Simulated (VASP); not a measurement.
Input of the run:

INCAR:
```
  ALGO = Fast
  EDIFF = 1E-6
  ENCUT = 520
  GGA = PS
  ISIF = 2
  ISMEAR = 0
  LASPH = T
  LCHARG = F
  LREAL = F
  LWAVE = F
  NBANDS = 16
  NELM = 60
  PREC = Accurate
  SIGMA = 0.02
```

KPOINTS:
```
k-points
0
Gamma
  10 10 10
```

POSCAR:
```
GaP                                     
1.0
   -0.0000000000      2.7185276062      2.7185276062
    2.7185276062     -0.0000000000      2.7185276062
    2.7185276062      2.7185276062     -0.0000000000
  Ga              P             
     1     1
Direct
     0.0000000000000000    0.0000000000000000    0.0000000000000000
     0.2500000000000000    0.2500000000000000    0.2500000000000000
```

KPOINTS_OPT:
```
path GXWKGLUWLK,UX
15
line-mode
reciprocal
 0.0000000000  0.0000000000  0.0000000000  G
 0.5000000000  0.0000000000  0.5000000000  X

 0.5000000000  0.0000000000  0.5000000000  X
 0.5000000000  0.2500000000  0.7500000000  W

 0.5000000000  0.2500000000  0.7500000000  W
 0.3750000000  0.3750000000  0.7500000000  K

 0.3750000000  0.3750000000  0.7500000000  K
 0.0000000000  0.0000000000  0.0000000000  G

 0.0000000000  0.0000000000  0.0000000000  G
 0.5000000000  0.5000000000  0.5000000000  L

 0.5000000000  0.5000000000  0.5000000000  L
 0.6250000000  0.2500000000  0.6250000000  U

 0.6250000000  0.2500000000  0.6250000000  U
 0.5000000000  0.2500000000  0.7500000000  W

 0.5000000000  0.2500000000  0.7500000000  W
 0.5000000000  0.5000000000  0.5000000000  L

 0.5000000000  0.5000000000  0.5000000000  L
 0.3750000000  0.3750000000  0.7500000000  K

 0.6250000000  0.2500000000  0.6250000000  U
 0.5000000000  0.0000000000  0.5000000000  X
```

System: zincblende GaP, space group F-43m, 2 atoms in the primitive cell.

Computed with VASP 6.6.1: PBEsol, VASP PAW PBE potentials, release 64 (Ga_d, P), no spin polarisation, no spin-orbit coupling, 10×10×10 k mesh, 520 eV cutoff.

What will the band structure and density of states look like? The path is Γ–X–W–K–Γ–L–U–W–L–K|U–X.

A semiconductor. The gap along this path is 1.45 eV and indirect, from the valence-band top at Γ to the conduction-band bottom between Γ and X; the smallest direct gap is 1.81 eV, at Γ. At X the lowest conduction band lies only 0.05 eV higher. Three bands meet at the valence-band top at Γ: it is triply degenerate (spin aside). The top valence band spans 3.5 eV and the lowest conduction band 3.2 eV. The direct gaps are 4.37 eV at K, 1.81 eV at Γ and 4.24 eV at X.

The PAW data sets were made with another functional. Measured GaP has its conduction bottom near X; the order of its valleys hangs on the functional and the volume. LDA, GGA and most meta-GGA functionals understate gaps.

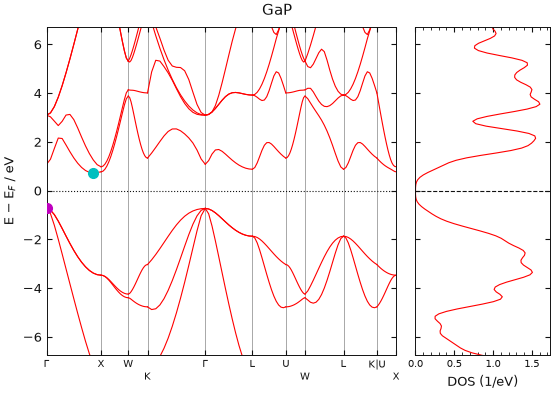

Band structure and density of states. Energies are counted from the Fermi level, put mid-gap where there is a gap. The DOS curve is built from the levels of the k mesh with Gaussians 0.55 eV wide, which also blur the band edges; ripples of that width can come from the mesh.

Time and hardware: the PBEsol band structure behind this (2 atoms in its input) took 41 s on one MPI rank of Intel Xeon 6975P-C (Granite Rapids). Launch command: `mpirun -np 1 vasp_std > vasp.out`. The host was shared with other jobs.
